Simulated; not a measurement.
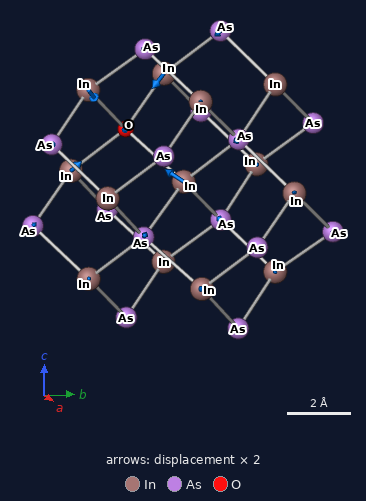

This is a relaxation of a defect cell of composition In$_{32}$As$_{31}$O (cell charge −1). The starting structure is drawn; blue arrows show the displacements, 2 times their true length.

The picture is a ball-and-stick view of the atoms within 5.8 Å of the atom that moves most (axes of the cell of the calculation (origin shifted)), seen slightly off an axis.

These are results of DFT, PBEsol, PAW, plane waves, not measurements. Set-up: plane-wave cutoff 420 eV; k-point mesh 1 × 1 × 1; mesh shifted by (0.25, 0.25, 0.25); no spin polarisation; atoms relaxed in a fixed cell; force threshold 0.03 eV/Å; at most 80 steps.

Q: Which element moves most?

A: Indium: up to 0.39 Å, against 0.14 Å for arsenic.

Q: What happened in the run?

A: The largest moves, 0.39 Å, are those of In atoms. By element the largest moves are In 0.39 Å, As 0.14 Å, O 0.10 Å. The cell doesn't change. Among the contacts that change: In–O 2.681 → 2.304 Å, In–O 2.613 → 2.253 Å, In–O 2.661 → 2.302 Å, In–O 2.626 → 2.300 Å. Among the angles between lasting bonds that change: In–As–In 107.0° → 117.4°, In–As–In 108.3° → 118.2°, In–As–In 107.7° → 117.4°. The energy falls by 1.753 eV per cell of the calculation in 5 geometry steps. The largest force component goes from 1.2 to 0.017 eV/Å. Cost: 12 s on 1 × NVIDIA GB300 Max-Q with 8 threads of Arm Neoverse-V2, peak memory 2.4 GiB.

Limits of the set-up: the cell is charged, on a uniform background, and energies carry no finite-size correction.
